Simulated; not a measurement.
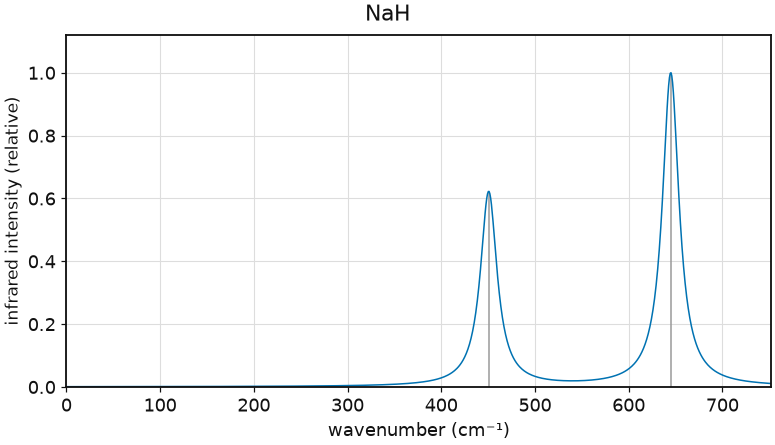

Method: perturbation theory at the zone centre of a relaxed insulator, optical modes (intensities summed over a level), dielectric tensors and Born charges, a negative frequency is imaginary, spin-unpolarised plane waves. Level: PBEsol.

- periodic directions: 3
- potentials: PAW
- wave cutoff: 420 eV
- k mesh: 6×6×4

The given structure:
```xyz
4
Lattice="3.9421 0.0000 0.0000 -1.9710 3.4139 0.0000 0.0000 0.0000 4.8325" Properties=species:S:1:pos:R:3 pbc="T T T"
Na    0.0000    2.2759    1.2081
Na    1.9710    1.1380    3.6244
H     1.9710    1.1380    1.2081
H     0.0000    2.2759    3.6244
```

Caption: Infrared spectrum of the zone-centre phonons for NaH, space group P6_3/mmc (No. 194) (cell built by us, not taken from a database). Lines are broadened by Lorentzians of 21 cm⁻¹ full width; the spectrum is scaled to its strongest line. These are zero-field (TO) frequencies; inactive modes don't show.

The strongest infrared line is at 644.9 cm⁻¹, followed by 450.6 (62 % of it).

Limits of the calculation: response not fully shown to be converged on the k mesh.

Input file:
```
crystal:
  lattice:
    - [3.9420603804, 0.0, 0.0]
    - [-1.9710301902, 3.4139244327, 0.0]
    - [0.0, 0.0, 4.8325145607]
  atoms:
    - { symbol: Na, position: [0.3333333333, 0.6666666667, 0.25] }
    - { symbol: Na, position: [0.6666666667, 0.3333333333, 0.75] }
    - { symbol: H, position: [0.6666666667, 0.3333333333, 0.25] }
    - { symbol: H, position: [0.3333333333, 0.6666666667, 0.75] }
kpoints:
  mp_grid: { grid: [6, 6, 4] }
hamiltonian:
  xc: pbesol
scf:
  occupations: { method: fixed }
phonons:
  method: dfpt
  dielectric: true
  qpoints: [[0, 0, 0]]
  rigid_motions: translations
```

Timing: the PBEsol phonon run behind this took 43 s of wall time on 2 threads (processor not recorded). The program was a development build.
